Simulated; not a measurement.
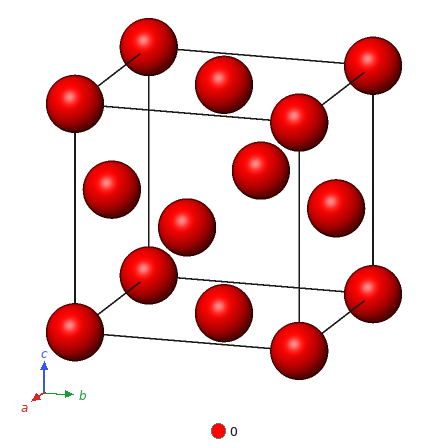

System: O, space group Fm-3m (No. 225). The picture shows the conventional cell.

The given structure:
```xyz
1
Lattice="0.0000 1.5862 1.5862 1.5862 0.0000 1.5862 1.5862 1.5862 0.0000" Properties=species:S:1:pos:R:3 pbc="T T T"
O     0.0000    0.0000    0.0000
```

One of the inputs:
```
crystal:
  lattice:
    - [0.0, 1.5862498817, 1.5862498817]
    - [1.5862498817, 0.0, 1.5862498817]
    - [1.5862498817, 1.5862498817, 0.0]
  atoms:
    - { symbol: O, position: [0.0, 0.0, 0.0] }
kpoints:
  mp_grid: { grid: [16, 16, 16] }
  band_path:
    path:
      - [0.0, 0.0, 0.0]
      - [0.5, 0.0, 0.5]
      - [0.625, 0.25, 0.625]
      - [0.375, 0.375, 0.75]
      - [0.0, 0.0, 0.0]
      - [0.5, 0.5, 0.5]
      - [0.5, 0.25, 0.75]
      - [0.5, 0.0, 0.5]
    npoints: 8
scf:
  occupations: { method: fermi_dirac, width: 0.03 }
hamiltonian:
  xc: pbe
  pseudopotentials: { kind: paw }
output:
  forces: true
  stress: true
  eigenvalues: true
  efg: { contact_densities: true }
  populations: true
  bader: true
  dos: { projected: true, de: 0.2, e_range: [-14, 8] }
```

How it was computed, with an electronic-structure code: periodic Kohn-Sham DFT of a crystal at fixed atoms, scaled to the stated factor times the given cell; pressure positive in compression. Level: PBE.

method frozen-core PAW; relativity scalar; k mesh 16×16×16; occupations Fermi–Dirac; smearing width 0.03 eV; wave cutoff 420 eV; PAW set soft_2.

V(given) is 7.98 Å³/atom.

Predict the pressure against V/V(given). The V/V(given) takes the values 0.96, 0.98, 1.00, 1.02, 1.04.

The pressure falls from 6.3 GPa at V/V(given) 0.96 to −5.0 GPa at 1.04, and changes sign near 1.00. The volume at zero pressure from a fit of the pressures is 7.98 Å³/atom. The bulk modulus from that fit is 141 GPa.

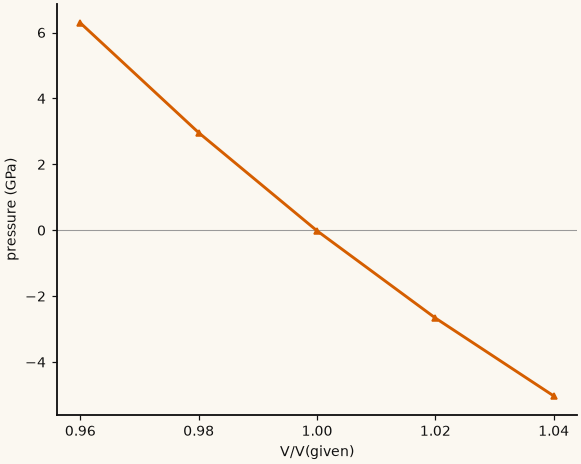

Limits of the calculation: a lower magnetic state may exist.

Time and hardware: 5 timed runs behind this took 1.5 to 3 s of wall time each (median 1.6 s), on one thread (processor not recorded). The program was a development build.
